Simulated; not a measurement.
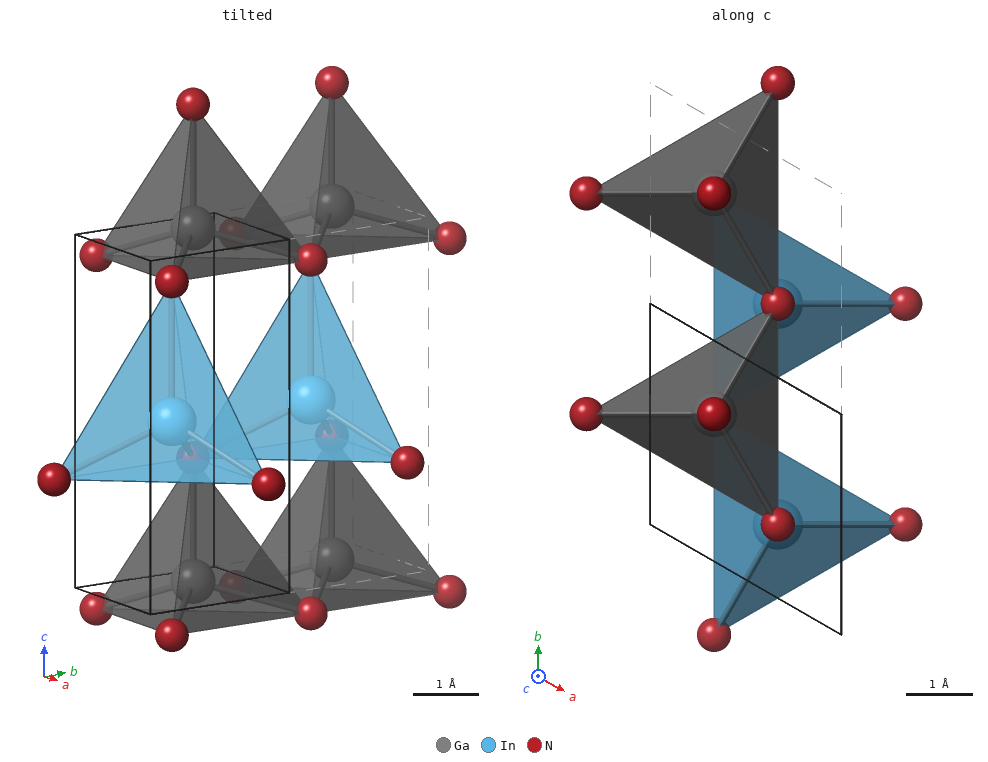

Shown here is a polyhedral view of the crystal, taken slightly off an axis and along the c axis. A block of 1×2×1 cells is shown, with one simulation cell in solid outline. Some neighbours outside the box are added.

The program read this input:
```yaml
crystal:
  lattice:
    - [3.3593858848, 0.0, 0.0]
    - [-1.6796929424, 2.9093135173, 0.0]
    - [0.0, 0.0, 5.5048038249]
  atoms:
    - { symbol: Ga, position: [0.3333333333, 0.6666666667, 0.0024208234] }
    - { symbol: In, position: [0.6666666667, 0.3333333333, 0.5002698715] }
    - { symbol: "N", position: [0.3333333333, 0.6666666667, 0.3516954191] }
    - { symbol: "N", position: [0.6666666667, 0.3333333333, 0.8956138859] }
kpoints:
  mp_grid: { grid: [12, 12, 6] }
  band_path:
    path:
      - [0.0, 0.0, 0.0]
      - [0.5, 0.0, 0.0]
      - [0.3333333333, 0.3333333333, 0.0]
      - [0.0, 0.0, 0.5]
      - [0.5, 0.0, 0.5]
      - [0.3333333333, 0.3333333333, 0.5]
    npoints: 1
hamiltonian:
  xc: pbe
scf:
  occupations: { method: fermi_dirac, width: 0.02 }
  n_extra_bands: 10
magnetization:
  noncollinear: true
  spin_orbit: true
output:
  forces: true
  stress: true
  eigenvalues: true
```
Run as:
```sh
dft run input.yaml --threads 2 --pin off --max-ram 2211MiB --backend cpu --events-out ev --progress --plain --runs-dir out
```

Run with DFT, PBE with spin-orbit coupling, plane waves, PAW and these settings: E_cut = 420 eV, the zone sampled with 12×12×6 points, Fermi-Dirac smearing of 0.02 eV, no moments seeded, so the run stays non-magnetic, spinor wavefunctions.

Question: Does it come out as a metal, or with a gap?

Answer: A semiconductor at this level, with a gap of 0.35 eV, direct.

Question: What pressure does the calculation give for this cell?

Answer: The computed pressure is 4.8 GPa (compressed: it would expand).

The model was built from a structure type filled with these elements by a generator (whether the compound takes this form wasn't checked). Earlier steps of the study may have refined or changed the cell and positions. An electronic-structure calculation with the program was run on it.

At this level of theory the cell isn't at rest (compressed, at 5 GPa), so its distances can differ from those at equilibrium, the more so the softer the solid.

Timing: the run behind this (4 atoms in its input) took 47 s (wall time) on 2 threads of Intel Xeon Platinum 8375C (Ice Lake), with a peak memory of 0.83 GiB. The host was shared with other jobs. The program was a development build.
